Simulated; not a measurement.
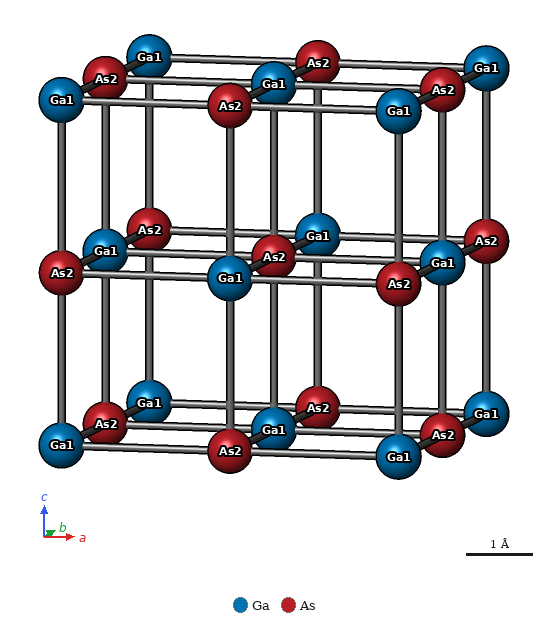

Fig. 1: The input geometry of the first run (ball-and-stick view of the cell 4 times as large as that of the calculation, set on its symmetry axes, seen slightly off an axis; atoms are numbered from 1 in the order of the input).

**GaAs: a failed or faulty run and its cure**

System: GaAs (Fm-3m, 2 atoms in the cell).
Method of the first run: DFT, r2SCAN, plane waves, PAW.

The structure was built on a prototype by a generator. The geometry comes from this level: r2SCAN. Text and figures count atoms from 1; the logs count them from 0 in places.

**The input, the first run**
```yaml
crystal:
  lattice:
    - [0.0, 2.6645247173, 2.6645247173]
    - [2.6645247173, 0.0, 2.6645247173]
    - [2.6645247173, 2.6645247173, 0.0]
  atoms:
    - { symbol: Ga, position: [0.0, 0.0, 0.0] }
    - { symbol: As, position: [0.5, 0.5, 0.5] }
kpoints:
  mp_grid: { grid: [6, 6, 6] }
hamiltonian:
  xc: r2scan
scf:
  occupations: { method: fermi_dirac, width: 0.02 }
  n_extra_bands: 4
  n_bands: 12
output:
  forces: true
  stress: true
  eigenvalues: true
```

Launched with:
```bash
dft run input.yaml --threads 4 --pin off --max-ram 3686MiB --backend cpu --events-out ev --progress --plain --runs-dir out
```

Hardware: 4 threads of Arm Neoverse N1, 16 GiB of memory available, shared host.

**Output (the first run)**
```
Error: YAML parse error: error: line 16 column 3: unknown field `n_bands`, expected one of max_iter, algorithm, n_extra_bands, self_checks, convergence, lower_state_search, omitted_lower_state_checks, lower_solution_reach, mixing, occupations, eigensolver, initial_density, exx
  --> <input>:16:3
   |
14 |   occupations: { method: fermi_dirac, width: 0.02 }
15 |   n_extra_bands: 4
16 |   n_bands: 12
   |   ^ unknown field `n_bands`, expected one of max_iter, algorithm, n_extra_bands, self_checks, convergence, lower_state_search, omitted_lower_state_checks, lower_solution_reach, mixing, occupations, eigensolver, initial_density, exx
17 | output:
18 |   forces: true
   |
```

**What should be changed in this input?**

Some settings of this run were drawn to be unusual or wrong. The program refused the input: “YAML parse error: error: line 16 column 3: unknown field `n_bands`, expected one of max_iter, algorithm, n_extra_bands, self_checks, convergence, lower_state_search, omitted_lower_state_checks, lower_solution_reach, mixing, occupations, eigensolver, initial_density, exx --> <input>:16:3 | 14 | occupations: { method: …”

A run of the same system that converges differs from this input as follows (lines with − go, lines with + come):
```diff
-  n_bands: 12
```

**Output, shortened to warnings, some set-up lines, iterations and results (the second run)**
```
Basis set: ecut = 500 eV, 941 PW (Γ), exchange–correlation on 120×120×120 points (64 copies of the dense FFT grid, shifted against one another)
Symmetry: 48 space group operations
k-points: 16 of 216
Initial density: superposition of atomic densities (neutral atoms: chi_scale 0, normalization atom), corrected by the library's trained network
[...]
SCF iter   1: F=—  HF=-8654.911399 eV  |F-HF|=—  |Δ(HF+E_count)|=         —  Δρ=8.29e-3  dr2=1.09e-2  dr2_τ=2.33e-3  ethr=1.77e-3  ⟨swp⟩=5.8  Hψ=1273  notcnv=0
SCF iter   2: F=—  HF=-8654.935031 eV  |F-HF|=—  |Δ(HF+E_count)|=   2.36e-2  Δρ=2.02e-3  dr2=1.08e-3  dr2_τ=3.40e-5  ethr=3.91e-5  ⟨swp⟩=2.5  Hψ=721  notcnv=0  defer=1
SCF iter   3: F=—  HF=-8654.935373 eV  |F-HF|=—  |Δ(HF+E_count)|=   3.42e-4  Δρ=1.45e-3  dr2=3.03e-4  dr2_τ=5.77e-6  ethr=3.87e-6  ⟨swp⟩=2.0  Hψ=494  notcnv=0  defer=1
SCF iter   4: F=—  HF=-8654.935511 eV  |F-HF|=—  |Δ(HF+E_count)|=   1.38e-4  Δρ=2.23e-4  dr2=1.55e-5  dr2_τ=4.42e-7  ethr=1.08e-6  ⟨swp⟩=2.2  Hψ=497  notcnv=0  defer=1
SCF iter   5: F=—  HF=-8654.935516 eV  |F-HF|=—  |Δ(HF+E_count)|=   5.13e-6  Δρ=4.31e-5  dr2=5.98e-7  dr2_τ=7.39e-9  ethr=5.53e-8  ⟨swp⟩=2.0  Hψ=511  notcnv=0  defer=1
SCF iter   6: F=-8654.935516 eV  HF=-8654.935516 eV  |F-HF|=1.01e-8  |Δ(HF+E_count)|=   1.25e-8  Δρ=9.88e-6  dr2=2.79e-8  dr2_τ=4.84e-10  ethr=3.57e-10  ⟨swp⟩=5.6  Hψ=1217  …
SCF 1 converged in 6 iterations: F = -8654.935516 eV  dr2 = 2.79e-8
SCF converged after 6 iterations
Free energy (F): -8654.935516 eV
Harris-Foulkes:  -8654.935516 eV  (|F-HF|=1.01e-8)
Internal energy: -8654.933449 eV  (E = F + TS)
E sigma→0 (E₀):  -8654.934482 eV
Entropy (-TS):   -0.002067 eV (-1.034 meV/atom)
Fermi energy:    10.554482 eV
--- Per-component energies (eV) ---
  E_band       = -263.770220
  E_kinetic    = 218.114998
  E_local      = -3352.159085  (includes V_loc(G=0)·N_el)
  E_nonlocal   = -243.461758
  E_hartree    = 1727.151792
  E_xc         = -136.531369
  E_vxc        = -143.822835  (∫ρ·V_xc dr)
  E_paw        = -3851.157605  (= ΣΔE_a)
  E_vpaw       = -204.257136  (= ΣTr[D̂ρ^β])
  E_aug_tail   = -0.000043  (compensation charges beyond the density's cutoff)
  E_vtau       = 7.516252  (kinetic-family band-sum trace: ∫τ·v_τ [+ j·A + Jᵃ·Aᵃ] dr)
  E_ewald      = -3014.779901
  E_core_change = -2.110478  (= ΣΔE_core)
  E_smearing   = -0.002067  (= −TS)
  E_closure    = -0.000000  (closes the sum)
  Σ components = -8654.935516   (vs F -8654.935516, Δ=0.00e0)
--- Forces (eV/Å), atoms counted from 1 ---
  atom   1  Ga    -0.00000000     0.00000000     0.00000000
  atom   2  As     0.00000000    -0.00000000    -0.00000000
  max |Σ_I F_I| component: 2.96e-30 eV/Å
--- Stress (GPa, compression-positive) ---
       -0.217243       0.000000      -0.000000
        0.000000      -0.217243       0.000000
       -0.000000       0.000000      -0.217243
  P = ⅓ Tr σ = -0.2172 GPa (-2.172 kbar)
```

**The two runs side by side**

```tsv
quantity	the first run	the second run
outcome	refused	converged
free energy per atom (eV)	–	−4327.4678
gap on the mesh (eV)	–	0.00
pressure (GPa)	–	−0.22
volume per atom (Å³)	–	18.92
largest force (eV/Å)	–	0.000
SCF iterations	–	6
irreducible k-points	–	16
plane waves at Γ	–	941
```
